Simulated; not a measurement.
# A series of single points on Zn

System: Zn (Fm-3m, 1 atom in the cell).
Method: DFT, revPBE, plane waves (420 eV) with PAW, scalar-relativistic, no spin polarisation.

The 5 runs differ only in the geometry, by an even scaling of the cell at fixed fractional positions.

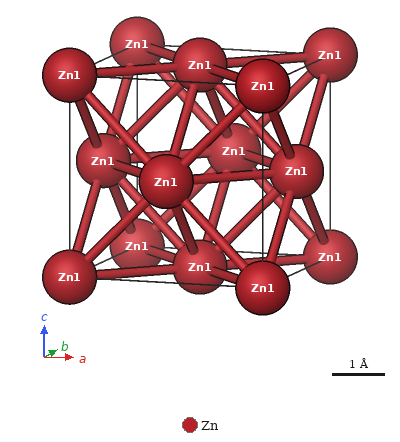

Figure 1. The structure of run 3 (ball-and-stick view of the cell 4 times as large as that of the calculation, set on its symmetry axes, seen slightly off an axis; atoms are numbered from 1 in the order of the input).

## Input of run 3
```yaml
crystal:
  lattice:
    - [0.0, 1.9869881513, 1.9869881513]
    - [1.9869881513, 0.0, 1.9869881513]
    - [1.9869881513, 1.9869881513, 0.0]
  atoms:
    - { symbol: Zn, position: [0.0, 0.0, 0.0] }
hamiltonian:
  xc: revpbe
  pseudopotentials:
    kind: paw
    paw:
      Zn: "pseudopotentials/Zn.paw"
basis:
  ecutwfc: 420
  fft_grid_basis: typed
kpoints:
  mp_grid: { grid: [15, 15, 15], shift: [0, 0, 0] }
magnetization:
  spin_polarized: false
scf:
  occupations: { method: fermi_dirac, width: 0.1 }
  lower_state_search: "off"
output:
  stress: true
```

Lattice vectors (Å) and fractional positions of run 3:
```
   0.000000    1.986988    1.986988
   1.986988    0.000000    1.986988
   1.986988    1.986988    0.000000
Zn  0.000000  0.000000  0.000000
```

Run 2 differs from it as follows:
```diff
-    - [0.0, 1.9869881513, 1.9869881513]
-    - [1.9869881513, 0.0, 1.9869881513]
-    - [1.9869881513, 1.9869881513, 0.0]
+    - [0.0, 1.9601336681, 1.9601336681]
+    - [1.9601336681, 0.0, 1.9601336681]
+    - [1.9601336681, 1.9601336681, 0.0]
```

## Results, with one run withheld

| run | volume per atom (Å³) | free energy per atom, from the lowest run given (meV) | pressure (GPa) |
| --- | --- | --- | --- |
| 1 | 14.435 | 21.79 | 6.21 |
| 2 | 15.062 | ? | ? |
| 3 | 15.690 | 0.00 | −0.11 |
| 4 | 16.317 | 4.78 | −2.24 |
| 5 | 17.573 | 34.61 | −5.12 |

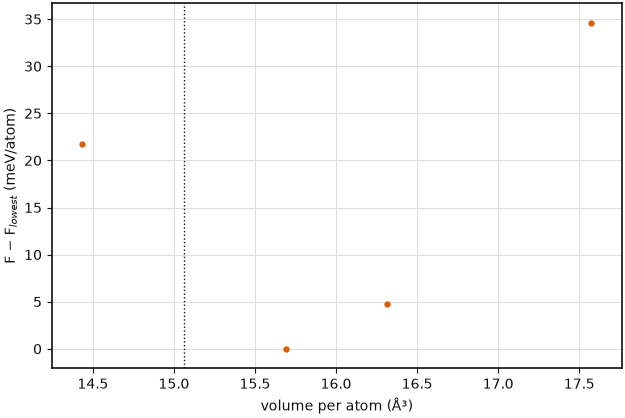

Figure 2. Free energy per atom of the runs given; the dotted line marks run 2.

Estimate the energy of run 2 from the others.

A quadratic polynomial in V^(−2/3) (the Birch–Murnaghan form), fitted to the 4 runs given, misses them by at most 0.26 meV per atom. With x = V^(−2/3) − 0.15791 Å⁻², it reads F = 0.91295 − 829.37 x + 2.5676e+05 x² (meV per atom). At run 2 it gives 5.30 meV per atom, and the run itself gives 4.74. The slope of the fit gives a pressure −dF/dV of 2.65 GPa there, and the run prints 2.65 GPa. The fit has its minimum at 15.695 Å³ per atom, where V d²F/dV² gives 59.3 GPa: the bulk modulus at this level, since symmetry fixes the shape and the positions.

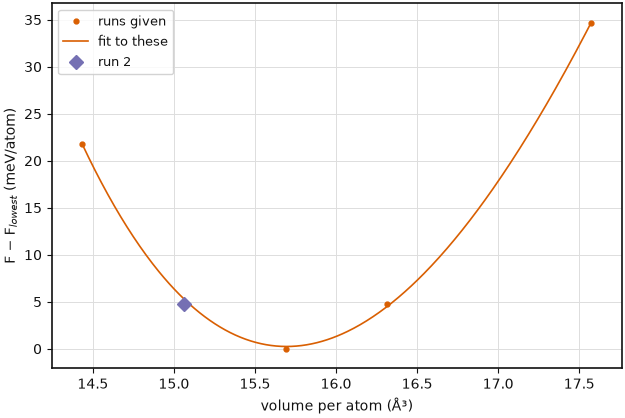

Figure 3. The fit and the withheld run.

## Output, shortened to warnings, some set-up lines, iterations and results (run 2)
```
Basis set: ecut = 420 eV, 283 PW (Γ)
Symmetry: 48 space group operations
k-points: 120 of 3375
Initial density: superposition of atomic densities (neutral atoms: chi_scale 0, normalization atom), corrected by the library's trained network
[...]
SCF iter   1: F=—  HF=-3322.864028 eV  |F-HF|=—  |Δ(HF+E_count)|=         —  Δρ=5.73e-3  dr2=2.46e-3  ethr=1.77e-3  ⟨swp⟩=4.9  Hψ=7636  notcnv=0
SCF iter   2: F=—  HF=-3322.863858 eV  |F-HF|=—  |Δ(HF+E_count)|=   1.71e-4  Δρ=4.21e-3  dr2=1.57e-3  ethr=2.05e-5  ⟨swp⟩=2.0  Hψ=3108  notcnv=0
SCF iter   3: F=—  HF=-3322.863057 eV  |F-HF|=—  |Δ(HF+E_count)|=   8.01e-4  Δρ=5.65e-4  dr2=3.67e-5  ethr=1.31e-5  ⟨swp⟩=2.0  Hψ=1800  notcnv=0
SCF iter   4: F=—  HF=-3322.863073 eV  |F-HF|=—  |Δ(HF+E_count)|=   1.62e-5  Δρ=5.31e-4  dr2=2.21e-5  ethr=3.06e-7  ⟨swp⟩=2.0  Hψ=1920  notcnv=0
SCF iter   5: F=—  HF=-3322.863068 eV  |F-HF|=—  |Δ(HF+E_count)|=   4.92e-6  Δρ=3.14e-4  dr2=8.06e-6  ethr=1.84e-7  ⟨swp⟩=1.1  Hψ=1236  notcnv=0
SCF iter   6: F=—  HF=-3322.863065 eV  |F-HF|=—  |Δ(HF+E_count)|=   2.73e-6  Δρ=7.70e-5  dr2=4.94e-7  ethr=6.72e-8  ⟨swp⟩=2.6  Hψ=1919  notcnv=0
SCF iter   7: F=-3322.863065 eV  HF=-3322.863065 eV  |F-HF|=2.64e-9  |Δ(HF+E_count)|=   1.70e-7  Δρ=5.55e-6  dr2=2.52e-9  ethr=8.33e-10  ⟨swp⟩=4.3  Hψ=3920  notcnv=0
SCF 1 converged in 7 iterations: F = -3322.863065 eV  dr2 = 2.52e-9
SCF converged after 7 iterations
Free energy (F): -3322.863065 eV
Harris-Foulkes:  -3322.863065 eV  (|F-HF|=2.64e-9)
Internal energy: -3322.852939 eV  (E = F + TS)
E sigma→0 (E₀):  -3322.858002 eV
Entropy (-TS):   -0.010126 eV (-10.126 meV/atom)
Fermi energy:    11.231557 eV
--- Per-component energies (eV) ---
  E_band       = 52.085089
  E_kinetic    = 130.835393
  E_local      = -1524.767857  (includes V_loc(G=0)·N_el)
  E_nonlocal   = 610.619388
  E_hartree    = 639.582710
  E_xc         = -137.924745
  E_vxc        = -52.215709  (∫ρ·V_xc dr)
  E_paw        = -1828.603876  (= ΣΔE_a)
  E_vpaw       = -391.548608  (= ΣTr[D̂ρ^β])
  E_aug_tail   = -0.000361  (compensation charges beyond the density's cutoff)
  E_ewald      = -1212.536687
  E_core_change = -0.056904  (= ΣΔE_core)
  E_smearing   = -0.010126  (= −TS)
  E_closure    = 0.000000  (closes the sum)
  Σ components = -3322.863065   (vs F -3322.863065, Δ=0.00e0)
--- Stress (GPa, compression-positive) ---
        2.649357       0.000000      -0.000000
        0.000000       2.649357       0.000000
       -0.000000      -0.000000       2.649357
  P = ⅓ Tr σ = 2.6494 GPa (26.494 kbar)
```

Time and hardware: 5 timed runs behind this (revPBE equation of state) took 0.65 to 0.7 s of wall time each (median 0.69 s), on 2 threads of Arm Neoverse V2. The hosts were shared, so the times are rough. The program was a development build.
